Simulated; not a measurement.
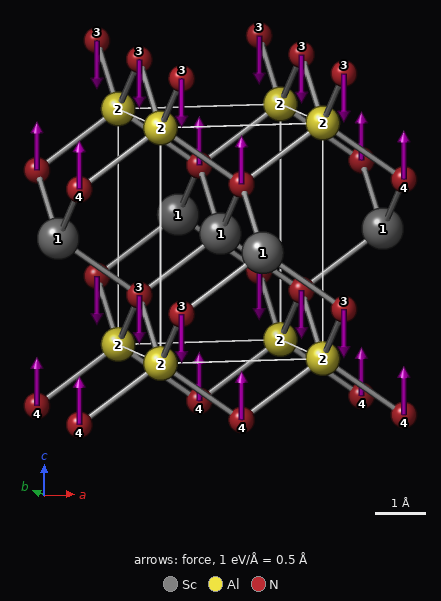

Starting geometry of a crystal of ScAlN2 (a generated structure, set up in P-4m2) (coarse preliminary run) with the computed forces as purple arrows. A ball-and-stick model of the cell of the calculation, seen slightly off an axis.

Method: DFT PBE, scalar-relativistic, plane waves, PAW.

The input:
```yaml
crystal:
  lattice:
    - [3.38069109, 0.0, 0.0]
    - [0.0, 3.38069109, 0.0]
    - [0.0, 0.0, 4.78101919]
  atoms:
    - { symbol: Sc, position: [0.5, 0.5, 0.5] }
    - { symbol: Al, position: [0.0, 0.0, 0.0] }
    - { symbol: "N", position: [0.0, 0.5, 0.25] }
    - { symbol: "N", position: [0.5, 0.0, 0.75] }
basis:
  ecutwfc: 420
kpoints:
  mp_grid: { grid: [6, 6, 4] }
hamiltonian:
  xc: pbe
scf:
  occupations: { method: gaussian, width: 0.1 }
  lower_state_search: "off"
output:
  forces: true
  stress: true
  eigenvalues: true
relax:
  adjacent_minimum: "off"
  f_tol: 0.04
  max_steps: 70
  cell: { stress_tol: 0.4 }
```

Run as
```bash
dft run input.yaml --threads 1 --pin off --max-ram 2560MiB --backend cpu --events-out ev --progress --plain --runs-dir out
```

Is this structure relaxed? If not, where do the atoms go?

Answer. It isn't relaxed: the largest force vector, on N atoms, is 2.01 eV/Å. The atoms end up moving mostly along the starting forces (cosine between the two patterns 1.00). Over 3 accepted moves (4 points after the start) the energy falls by 98.3 meV per atom. The largest force component goes from 2 to 0.012 eV/Å. Pressure: −8.76 GPa at the start and −0.22 GPa at the end. The SCF was repeated once at an unchanged geometry on a basis and grid sized afresh for the cell, which shifted the energy by 1.6 meV per atom at most. The largest moves relative to the cell, 0.12 Å, are those of N3 and N4. N4 goes along +c. Al and Sc stay in place. The drawn cell changes as follows: a = b 3.381 → 3.279 Å (−3.0 %), c 4.781 → 4.683 Å (−2.1 %); the volume changes by −7.9 %. Among the contacts that change: Al2–N3 2.070 → 1.948 Å, Sc1–Sc1 3.381 → 3.279 Å, Sc1–N3 2.070 → 2.086 Å. Bond angles that change, for instance: N3–Sc1–N3 109.5° → 103.6°, Sc1–N3–Sc1 109.5° → 103.6°, Al2–N3–Al2 109.5° → 114.6°. The space group stays P-4m2 (No. 115). Cost: 7 s on 1 thread of Intel(R) Xeon(R) 6975P-C (Granite Rapids) (shared host), peak memory 0.4 GiB.
